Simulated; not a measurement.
## Electronic structure of WSe$_{3}$ in real space

```xyz
4
Lattice="3.0257 0.0000 0.0000 0.0000 3.0257 0.0000 0.0000 0.0000 10.6243" Properties=species:S:1:pos:R:3 pbc="T T T"
W     1.5128    1.5128    5.3122
Se    0.0000    0.0000    3.7350
Se    0.0000    0.0000    6.8894
Se    0.0000    0.0000    0.0000
```

Space group P4/mmm; a structure generated by program, which may or may not match a known phase.

Computed with DFT PBE, scalar-relativistic, plane waves, PAW.

The density is the valence pseudo-density of a PAW calculation; it isn't the true density close to the nuclei.

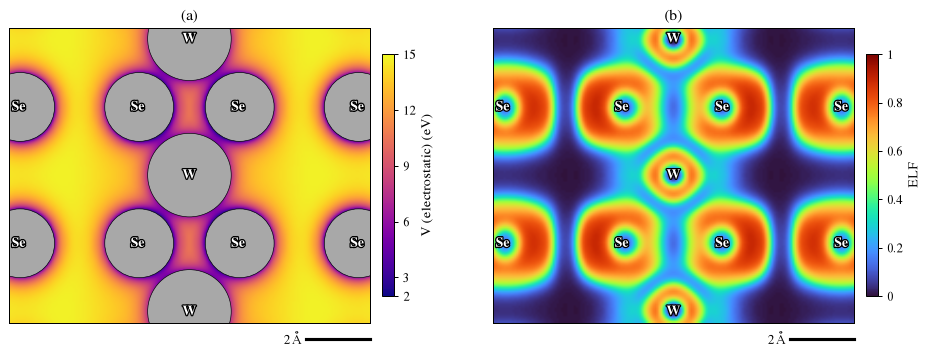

Figure 1. (a) electrostatic potential (local pseudopotential plus Hartree) felt by an electron; (b) ELF on the (11̄0) plane of the conventional cell. Grey discs cover the atomic cores in the potential map.

Q: What do the fields say about this system?

A:
- The section cuts through W and Se sites.
- W–Se (2.66 Å): the ELF is about 0.45 at the midpoint.
- The features right at W lie inside the PAW spheres, where the map follows smoothed inner orbitals and isn't to be read closely.
- Outside the cores the potential energy rises away from the atoms and is highest about 2.5 Å from the nearest atoms; its zero is arbitrary.

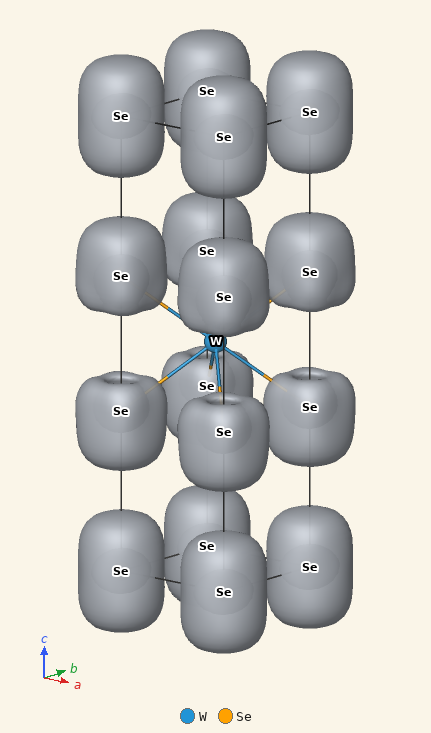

Figure 2. Isosurface of the ELF at 0.7 (grey), seen at an oblique angle. Only the valence region is drawn (cores and ρ < 0.01 e/Å³ removed). Sticks mark near contacts.

Q: Describe the localisation domains.

A: The surface consists of three regions wrapped around Se (the valence shell of each), counted in one cell of 4 atoms. Regions shared between cells count once.

Q: Does the calculation give a band gap?

A: It has no gap at the Fermi level in this calculation; for some compounds with open d or f shells that is a failure of the functional, or of the magnetic order tried, and not a property.

Cost: the PBE cell relaxation behind this (4 atoms in its input) needed 3.1 min (wall time) on one thread of Arm Neoverse V2, with a peak memory of 0.64 GiB. Launch command: `dft run input.yaml --threads 1 --pin off --max-ram 2560MiB --backend cpu --events-out ev --progress --plain --runs-dir out`. The host was shared, so the time is rough. The program was a development build.
